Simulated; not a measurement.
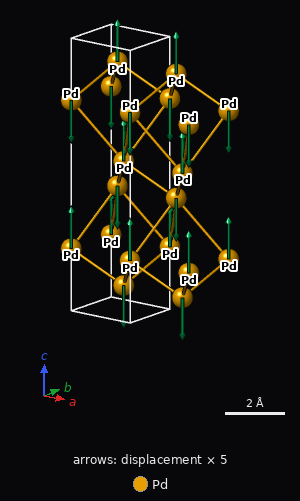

A relaxation of a crystal of Pd (built on the grey arsenic (A7)_166 type) (coarse preliminary run). The starting structure is drawn; green arrows show the displacements (the part carried along by the change of the cell is left out), magnified 5 times.

Style: ball-and-stick. Shown: the conventional cell (3 times the calculation's cell), repeated 2 × 1 × 1 with one cell outlined, slightly off an axis. Lengths and directions refer to the drawn axes.

Case: grey arsenic (A7) type (R-3m, No. 166).

These are results of an electronic-structure code, DFT PBEsol, scalar-relativistic, plane waves, PAW, not measurements.

The input:
```yaml
crystal:
  lattice:
    - [1.6973996701, 0.9799941565, 3.1476241818]
    - [-1.6973996701, 0.9799941565, 3.1476241818]
    - [0.0, -1.9599883129, 3.1476241818]
  atoms:
    - { symbol: Pd, position: [0.22754, 0.22754, 0.22754] }
    - { symbol: Pd, position: [0.77246, 0.77246, 0.77246] }
basis:
  ecutwfc: 420
kpoints:
  mp_grid: { grid: [6, 6, 6] }
hamiltonian:
  xc: pbesol
scf:
  occupations: { method: gaussian, width: 0.1 }
  lower_state_search: "off"
output:
  forces: true
  stress: true
  eigenvalues: true
relax:
  adjacent_minimum: "off"
  f_tol: 0.04
  max_steps: 70
  cell: { stress_tol: 0.4 }
```

Question: What did the optimiser do to the structure, and how much energy did it gain?

Answer: The largest moves relative to the cell, 0.30 Å, are those of Pd1 and Pd2. Pd1 goes along +c. Cell: a = b 3.395 → 2.724 Å (−19.7 %), c 9.443 → 13.512 Å (+43.1 %). Volume −7.8 %. Some distances before and after: Pd1–Pd1 3.395 → 2.724 Å, Pd1–Pd2 2.272 → 2.747 Å, Pd1–Pd2 (another image) 2.799 → 2.747 Å. Among the angles between lasting bonds that change: Pd2–Pd1–Pd2 96.7° → 59.5°, Pd2–Pd1–Pd2 93.4° → 120.5°, Pd2–Pd1–Pd2 74.7° → 59.5°. The space group, which depends on the tolerance, stays R-3m (No. 166). The energy falls by 2.415 eV per cell of the calculation in 18 accepted moves (21 points after the start). Largest force component: 5.9 eV/Å at the start, 0.00093 eV/Å at the end. The pressure goes from 31.88 to 0.07 GPa. The SCF was repeated 3 times at an unchanged geometry on a basis and grid sized afresh for the cell, which shifted the energy by 0.202 eV per cell of the calculation at most. The run took of the order of 20 core-seconds on a shared host.
